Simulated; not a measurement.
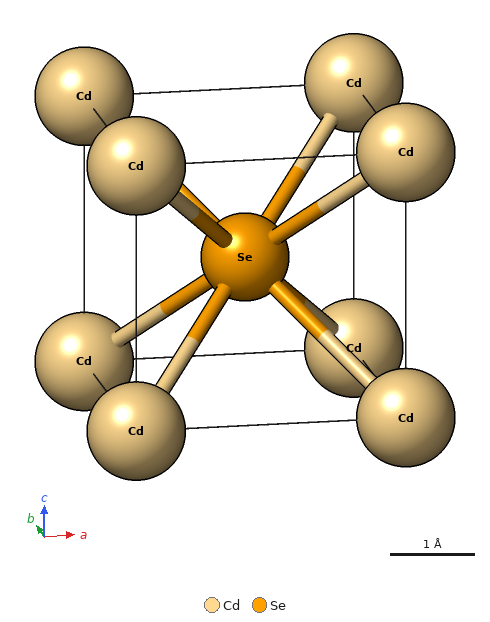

The structure as given in the input (ball-and-stick view of the cell of the calculation, seen slightly off an axis). Near neighbours in the crystal (not all of them lie inside the picture): Cd has 8 Se at 2.83 Å; Se has 8 Cd at 2.83 Å.

**Geometry relaxation, with input and output: CdSe**

CdSe (Pm-3m, 2 atoms in the cell), computed with DFT, PBE, all-electron LAPW, scalar-relativistic, no spin polarisation.

It belongs to a series of runs on one base structure; here: CsCl relaxed under pressure, LAPW.

**Input**
```yaml
crystal:
  lattice:
    - [3.2692792391, 0.0, 0.0]
    - [0.0, 3.2692792391, 0.0]
    - [0.0, 0.0, 3.2692792391]
  atoms:
    - { symbol: Cd, position: [0.0, 0.0, 0.0] }
    - { symbol: Se, position: [0.5, 0.5, 0.5] }
kpoints:
  mp_grid: { grid: [13, 13, 13] }
scf:
  occupations: { method: fermi_dirac, width: 0.05 }
hamiltonian:
  xc: pbe
  pseudopotentials: { kind: all_electron, lapw: { basis_error: 0.0005 } }
output:
  forces: true
  stress: true
  eigenvalues: true
relax:
  f_tol: 0.005
  max_steps: 12
  cell: { p_target: 27.0, stress_tol: 0.03 }
```

Hardware: 1 thread of Intel Xeon @ 2.50GHz (Skylake/Cascade Lake), 64 GiB of memory available, shared host.

Launch command:
```bash
dft run input.yaml --threads 1 --pin off --max-ram 3584MiB --backend cpu --events-out ev --progress --plain --runs-dir out
```

**The program's output**
```
The last accepted step is kept in [file] (removed where the run ends without a failure and the disk answers)
LAPW: plane waves up to 8.346 Å⁻¹, error target 5.0e-4 eV per atom; small_component_spin mean_spin; Se in spheres of 1.318 Å, 24 of its electrons in bands, Dirac shells []; Cd in spheres of 1.429 Å, 20 of its electrons in bands, Dirac shells [] (how accurate: hamiltonian.pseudopotentials.lapw.basis_error, Limitations)
Engine: dft, x86_64-unknown-linux-gnu
Pseudopotentials: kind: all_electron
Pseudopotential: Cd, LAPW, valence charge 20, lapw/all_electron/scalar/gaussian/Cd, Koelling and Harmon's equation, gaussian nucleus
Pseudopotential: Se, LAPW, valence charge 24, lapw/all_electron/scalar/gaussian/Se, Koelling and Harmon's equation, gaussian nucleus
Functional definition: PBE
  parameter kappa = 0.804
  parameter beta = 0.06672455060314922
  exchange = pbe_x(kappa = kappa, mu = beta*pi^2/3)
  correlation = pbe_c(beta = beta)
Crystal: 2 atoms, lattice volume = 34.943 Å³
Basis set: ecut = 265.3587960247597 eV, 341 PW (Γ), exchange–correlation at level 2
Bands: 27, of which v1, the nominal top of the filled ones, is band 22 counted from 1 (21 counted from 0)
Symmetry: 48 space group operations
Space group: Pm-3m (ITA 221), of the structure as read, at distance tolerance 3.3e-5 Å
k-points: 84 of 2197
Non-local potential: Cd, projectors of the file, none
Non-local potential: Se, projectors of the file, none
Initial density: superposition of atomic densities (chi_scale 0.1, normalization cell, long waves kept (reshape's long-wave potential 0.00 eV rms))
Initial wavefunctions: plane waves of lowest kinetic energy (no species holds an atomic orbital)
Functional: x = pbe(κ = 0.804, μ = 0.2195149727645171), c = pbe(β = 0.06672455060314922)
iter 1 solved again at ethr=2.37e-3 eV; its pass at ethr=1.00e-1 eV (dr2=1.04e0 eV) is discarded
SCF iter   1: F=—  HF=-218360.949382 eV  |F-HF|=—  |Δ(HF+E_count)|=         —  Δρ=3.79e-2  dr2=1.04e0  ethr=2.37e-3  ⟨swp⟩=2.0  Hψ=14496  notcnv=0
preconditioner: auto → Kerker (q_TF=auto, 2.835 Å⁻¹)  [metal: Δε(μ)=0.016 eV  Ē_g=13.789 eV  σ=0.050 eV  W_gap=0.08  n_scr=18 (ndim 8)  ℏωp=26.7 eV  f_vac=0.000  D(μ)=1.01/eV (n_scr^D=6)]
SCF iter   2: F=—  HF=-218360.576518 eV  |F-HF|=—  |Δ(HF+E_count)|=   3.73e-1  Δρ=1.82e-2  dr2=2.58e-1  ethr=2.37e-3  ⟨swp⟩=2.0  Hψ=6972  notcnv=0
SCF iter   3: F=—  HF=-218360.536047 eV  |F-HF|=—  |Δ(HF+E_count)|=   4.05e-2  Δρ=1.23e-2  dr2=1.22e-1  ethr=5.86e-4  ⟨swp⟩=2.0  Hψ=6735  notcnv=0
SCF iter   4: F=—  HF=-218360.512025 eV  |F-HF|=—  |Δ(HF+E_count)|=   2.40e-2  Δρ=4.71e-3  dr2=1.73e-2  ethr=2.77e-4  ⟨swp⟩=2.0  Hψ=6919  notcnv=0
iter 5 solved again at ethr=8.95e-7 eV; its pass at ethr=3.93e-5 eV (dr2=3.94e-4 eV) is discarded
SCF iter   5: F=—  HF=-218360.511173 eV  |F-HF|=—  |Δ(HF+E_count)|=   8.52e-4  Δρ=1.14e-3  dr2=3.93e-4  ethr=8.95e-7  ⟨swp⟩=2.0  Hψ=11212  notcnv=0
SCF iter   6: F=—  HF=-218360.511192 eV  |F-HF|=—  |Δ(HF+E_count)|=   1.88e-5  Δρ=5.31e-4  dr2=1.02e-4  ethr=8.92e-7  ⟨swp⟩=2.0  Hψ=6572  notcnv=0
SCF iter   7: F=—  HF=-218360.511137 eV  |F-HF|=—  |Δ(HF+E_count)|=   5.52e-5  Δρ=2.78e-4  dr2=2.90e-5  ethr=2.32e-7  ⟨swp⟩=2.0  Hψ=6571  notcnv=0
SCF iter   8: F=—  HF=-218360.511140 eV  |F-HF|=—  |Δ(HF+E_count)|=   3.39e-6  Δρ=4.89e-5  dr2=9.90e-7  ethr=6.59e-8  ⟨swp⟩=2.0  Hψ=6571  notcnv=0
SCF iter   9: F=—  HF=-218360.511140 eV  |F-HF|=—  |Δ(HF+E_count)|=   8.26e-8  Δρ=1.66e-5  dr2=1.21e-7  ethr=2.25e-9  ⟨swp⟩=2.0  Hψ=6571  notcnv=0
SCF iter  10: F=-218360.511140 eV  HF=-218360.511140 eV  |F-HF|=2.04e-10  |Δ(HF+E_count)|=   8.85e-9  Δρ=2.41e-6  dr2=1.47e-9  ethr=2.74e-10  ⟨swp⟩=2.0  Hψ=6571  notcnv=0
SCF 1 converged in 10 iterations: F = -218360.511140 eV  dr2 = 1.47e-9
relax step   1: F+E_penalty+E_count = -218360.51114034 eV  Δ(F+E_penalty+E_count) = +0.000e0 eV  max|allowed force component| = 1.841e-30 eV/Å  Δτ_max = 0.0000 Å  P = +26.980 GPa  Ω = 34.943 Å³  (10 SCF iters, accepted)
Initial density: handed on by an earlier stage of this run
Initial wavefunctions: those handed on with the density
iter 1 solved again at ethr=1.62e-12 eV; its pass at ethr=1.00e-1 eV (dr2=7.13e-10 eV) is discarded
SCF iter   1: F=—  HF=-218360.511141 eV  |F-HF|=—  |Δ(HF+E_count)|=         —  Δρ=1.46e-6  dr2=3.27e-10  ethr=4.78e-12 (applied; sched 1.62e-12)  ⟨swp⟩=6.6  Hψ=14588  notcnv=0  reapply=23
preconditioner: auto → Kerker (q_TF=auto, 2.835 Å⁻¹)  [metal: Δε(μ)=0.008 eV  Ē_g=14.278 eV  σ=0.050 eV  W_gap=0.04  n_scr=18 (ndim 8)  ℏωp=26.7 eV  f_vac=0.000  D(μ)=1.28/eV (n_scr^D=6)]
SCF iter   2: F=-218360.511140 eV  HF=-218360.511140 eV  |F-HF|=1.75e-10  |Δ(HF+E_count)|=   3.50e-7  Δρ=9.33e-7  dr2=1.39e-10  ethr=3.68e-12 (applied; sched 1.00e-12)  ⟨swp⟩=3.0  Hψ=7038  notcnv=0
SCF 2 converged in 2 iterations: F = -218360.511140 eV  dr2 = 1.39e-10
relax step   2: F+E_penalty+E_count = -218360.51114034 eV  Δ(F+E_penalty+E_count) = -1.048e-9 eV  max|allowed force component| = 3.418e-30 eV/Å  Δτ_max = 0.0000 Å  P = +26.980 GPa  Ω = 34.943 Å³  stress off target by 2.04e-2 GPa  SCF on the basis re-selected at this cell (its energy is not comparable with the rows above)  (2 SCF iters)
```

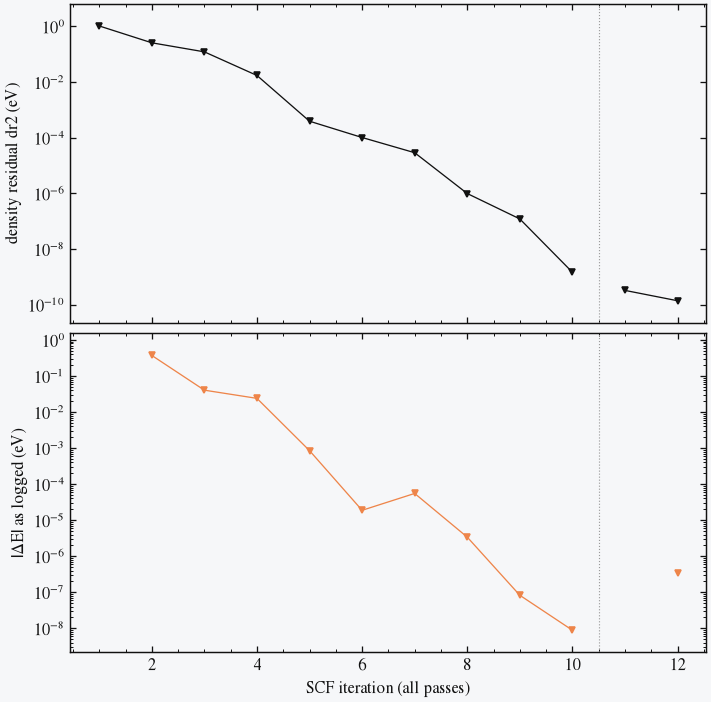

Convergence of the self-consistent field: density residual dr2 and size of the energy change against the SCF iteration. The dotted lines part the SCF passes of the relaxation: geometry steps, rejected trials and re-solves on a re-selected basis. The passes take 10 and 2 iterations.

```
basis re-selected at this cell: Δ(F+E_penalty+E_count) = -1.048e-9 eV, ΔP = -0.000 GPa vs the last step (what re-selecting the basis moved, after the strain that the cell walked since its last selection, with what the two solves' SCF thresholds leave and, on support functions, any second-order correction that the steps lacked; it is no measure of the basis error at this ecutwfc). This SCF's stress stands 2.04e-2 GPa from its target on what of the cell is left free (relax.cell.stress_tol is 3.00e-2 GPa) and its largest allowed force component is 3.42e-30 eV/Å (relax.f_tol is 5.00e-3 eV/Å): within both
SCF converged after 2 iterations
Free energy (F): -218360.511140 eV
Harris-Foulkes:  -218360.511140 eV  (|F-HF|=1.75e-10)
Internal energy: -218360.500886 eV  (E = F + TS)
E sigma→0 (E₀):  -218360.506013 eV
Entropy (-TS):   -0.010255 eV (-5.127 meV/atom)
Fermi energy:    17.486631 eV
--- Per-component energies (eV) ---
  E_band       = -1737.857160
  E_kinetic    = 227184.943468
  E_xc         = -6609.123783
  E_electrostatic = -438936.320570  (all electrons and nuclei)
  E_smearing   = -0.010255  (= −TS)
  E_closure    = 0.000000  (closes the sum)
  E_atoms      = -218356.868614  (free atoms, spherical and without spin; not in F)
  Σ components = -218360.511140   (vs F -218360.511140, Δ=0.00e0)
  Basis errors (estimates in eV, not in F): energy 1.4e-4 per atom: plane waves 1.3e-4 (7.1e-5 summed), levels above the bands 3.7e-85, relativity 4.4e-8, radial functions 8.1e-6, core shells 2.2e-7; eigenvalues (radial functions only) 2.6e-6; not estimated: angular momenta, meshes, grids; target (lapw.basis_error) 5.0e-4; muffin-tin radii Se 1.318 Å, Cd 1.429 Å
--- Forces (eV/Å), atoms counted from 1 ---
  atom   1  Cd    -0.00000000     0.00000000     0.00000000
  atom   2  Se    -0.00000000    -0.00000000     0.00000000
  max |Σ_I F_I| component: 9.20e-30 eV/Å
--- Stress (GPa, compression-positive) ---
       26.979643       0.000000      -0.000000
        0.000000      26.979643       0.000000
       -0.000000       0.000000      26.979643
  P = ⅓ Tr σ = 26.9796 GPa (269.796 kbar)
--- Band table (eV; the first three rows and the last of 84) ---
  k-point 0: bands = ["-190.5846", "-130.0539", "-130.0539", "-130.0539", "-85.4627", "-46.5329", "-46.5329", "-46.5329", "-30.2809", "-30.2809", "-30.2782", "-30.2782", "-30.2782", "2.0009", "7.9652", "7.9652", "8.7567", "8.7567", "8.7567", "15.8177", "15.8177", "15.8177", "16.9028", "23.4956", "23.4956", "30.5413", "30.5413"]
  k-point 1: bands = ["-190.5846", "-130.0539", "-130.0539", "-130.0539", "-85.4627", "-46.5335", "-46.5329", "-46.5329", "-30.2809", "-30.2806", "-30.2783", "-30.2783", "-30.2782", "2.0634", "7.9711", "7.9865", "8.7297", "8.7297", "8.7586", "14.9065", "15.9098", "15.9098", "17.6362", "23.5126", "23.8463", "29.9079", "29.9079"]
  k-point 2: bands = ["-190.5846", "-130.0539", "-130.0539", "-130.0539", "-85.4626", "-46.5352", "-46.5327", "-46.5327", "-30.2808", "-30.2799", "-30.2784", "-30.2784", "-30.2782", "2.2459", "7.9876", "8.0385", "8.6570", "8.6570", "8.7639", "13.5951", "16.1734", "16.1734", "18.4815", "23.5619", "24.7438", "28.5912", "28.5912"]
  k-point 83: bands = ["-190.5846", "-130.0539", "-130.0539", "-130.0539", "-85.4614", "-46.5417", "-46.5417", "-46.5417", "-30.2803", "-30.2803", "-30.2803", "-30.2738", "-30.2738", "5.5134", "7.6100", "7.6100", "7.7526", "9.0517", "9.0517", "14.6156", "14.8837", "14.8837", "18.1450", "18.3516", "18.3516", "20.6986", "36.7763"]
--- Relaxed structure (1 steps of the walk, 1 accepted, 1 SCFs on fresh bases) ---
  F+E_penalty+E_count = -218360.51114034 eV   max|allowed force component| = 3.418e-30 eV/Å   (the final SCF, on the basis selected at the relaxed cell)
  cell:  # Å, volume = 34.9427 Å³
    - [3.2692792391, 0.0, 0.0]
    - [0.0, 3.2692792391, 0.0]
    - [0.0, 0.0, 3.2692792391]
  atoms:
    - { symbol: Cd, position: [0.0, 0.0, 0.0] }
    - { symbol: Se, position: [0.5, 0.5, 0.5] }
```

**Trajectory as extended XYZ (Å, eV, eV/Å), 2 frames, from step=1 to step=2**
```
2
Lattice="3.2693 0.0000 0.0000 0.0000 3.2693 0.0000 0.0000 0.0000 3.2693" Properties=species:S:1:pos:R:3:forces:R:3 step=1 energy=-218360.51114 pressure_GPa=26.98
Cd    0.0000    0.0000    0.0000    0.0000   0.0000   0.0000
Se    1.6346    1.6346    1.6346    0.0000   0.0000   0.0000
2
Lattice="3.2693 0.0000 0.0000 0.0000 3.2693 0.0000 0.0000 0.0000 3.2693" Properties=species:S:1:pos:R:3:forces:R:3 step=2 energy=-218360.51114 pressure_GPa=26.98
Cd    0.0000    0.0000    0.0000    0.0000   0.0000   0.0000
Se    1.6346    1.6346    1.6346    0.0000   0.0000   0.0000
```

**Summary**

- outcome: converged
- space group (tolerance 0.01 Å): Pm-3m (221)
- electrons in bands: 44
- free energy: −218360.5111 eV
- Fermi energy: 17.487 eV
- pressure: 26.98 GPa
- final volume: 34.94 Å³
- largest force (length of the vector) at the end: under 0.001 eV/Å
- final cell: a = 3.269 Å, b = 3.269 Å, c = 3.269 Å, α = 90.00°, β = 90.00°, γ = 90.00°
- wall time: 42 s
- peak memory: 0.51 GiB

**Notes**

The cell was relaxed to the target pressure of the input; what is minimised is then the enthalpy E + pV.
